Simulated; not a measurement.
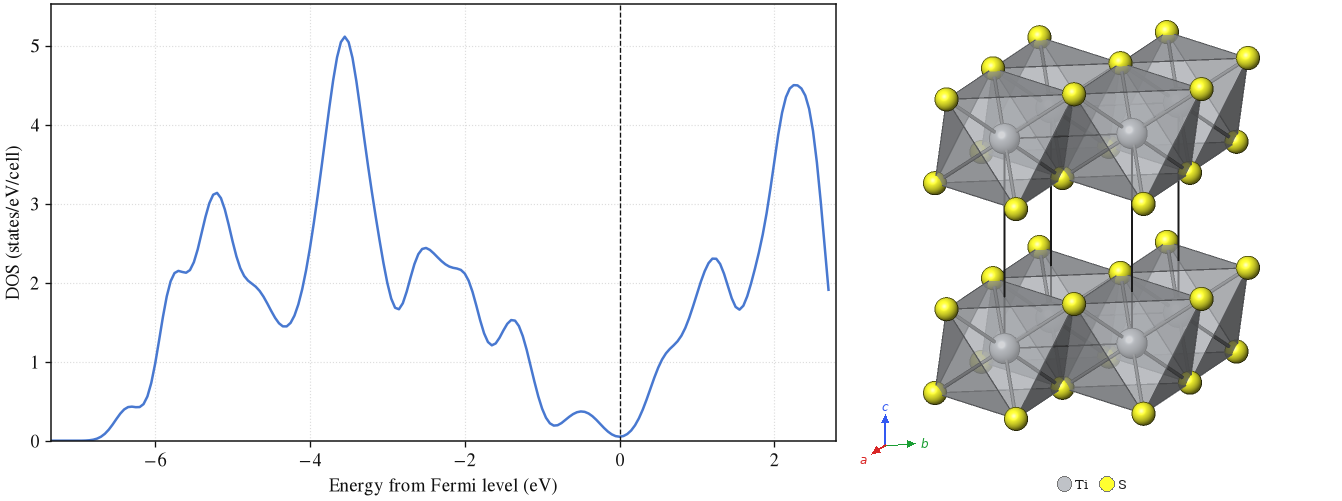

Density of states, beside the structure. Energies are counted from the Fermi level. The curve is built from the levels of the k mesh with Gaussians 0.4 eV wide, which also blur the band edges.

System: TiS2, space group P-3m1 (No. 164), 3 atoms in the cell, 1T (CdI2) bulk type.

```
Ti S
1.0
     3.41060    0.00000    0.00000
    -1.70530    2.95367    0.00000
     0.00000    0.00000    5.73872
Ti S
1 2
Cartesian
  0.0000 0.0000 0.0000
  0.0000 1.9691 1.4055
  1.7053 0.9846 4.3332
```

DFT, HSE06, plane waves, PAW, no spin polarisation, 6×6×4 k mesh, 420 eV cutoff.

Q: Is there a gap at the Fermi level, and how wide?

A: There is a gap; over the k points computed it is 0.61 eV (indirect; the smallest direct gap is 1.16 eV).

Q: How wide is the upper valence band?

A: The upper group of valence states starts about 6.1 eV under the valence-band top (which lies at −0.3 eV on this axis), with a gap beneath it; it holds about 12 electrons a cell.

Q: Where is the tallest peak of the filled states in the window?

A: Within the window shown, the tallest peak of the filled states lies 3.2 eV under the valence-band top, at about 5.1 states per eV and cell.

Run time: the HSE06 single point behind this (3 atoms in its input) took 63 s on 2 threads (processor not recorded). The program was a development build.
